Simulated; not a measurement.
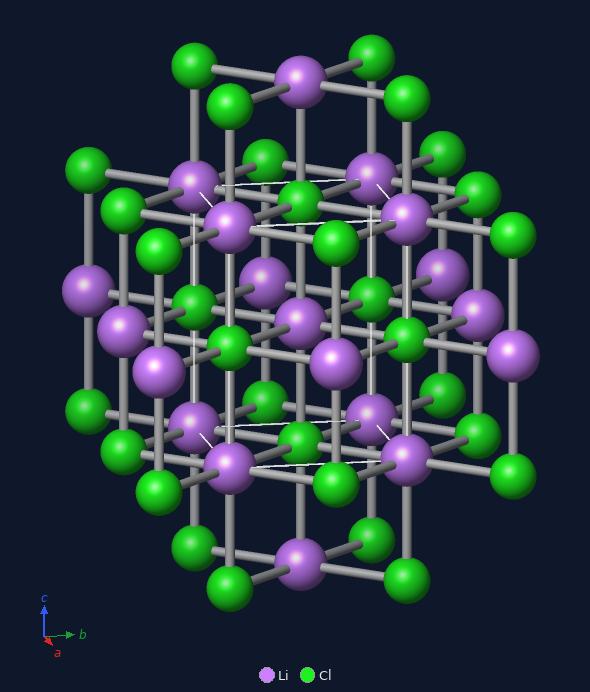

The figure gives a ball-and-stick picture of the atoms, viewed slightly off an axis. The lines enclose the conventional unit cell; boundary atoms appear with their images. Atoms of adjacent cells appear where they bond to atoms in the box.

LiCl, space group I4/mmm (No. 139), a = 3.728 Å, b = 3.728 Å, c = 5.112 Å, α = 90.00°, β = 90.00°, γ = 90.00°. Origin of the cell: a structure type filled with these elements by a generator (whether the compound takes this form wasn't checked). The cell was then strained or its atoms displaced on purpose. It went into a calculation with the program.

This one geometry was computed with an electronic-structure code (DFT, plane waves, PAW) at three levels of theory: r2SCAN, HSE06 and PBE. It was relaxed with r2SCAN and then strained.

**How does the band gap change with the level of theory?**

PBE: a gap of 6.02 eV, direct; r2SCAN: a gap of 6.89 eV, direct; HSE06: a gap of 7.39 eV, direct.

**Collect the results in a table.**

| level | cutoff (eV) | k-mesh of the run's cell | gap (eV) | pressure (GPa) |
| --- | --- | --- | --- | --- |
| r2SCAN | 500 | 8×8×8 | 6.89 | -1.8 |
| HSE06 | 420 | 6×6×6 | 7.39 | -1.7 |
| PBE | 420 | 8×8×8 | 6.02 | -1.1 |

Gaps are taken on the k-mesh, the band path or extra points of each run.

Wall time of the runs with 2 atoms in the input: PBE single point, 0.56 s; r2SCAN single point, 1.4 s; HSE06 single point, 15 s. They ran on 4 threads (processor not recorded). This isn't a like-for-like benchmark. The program was a development build.
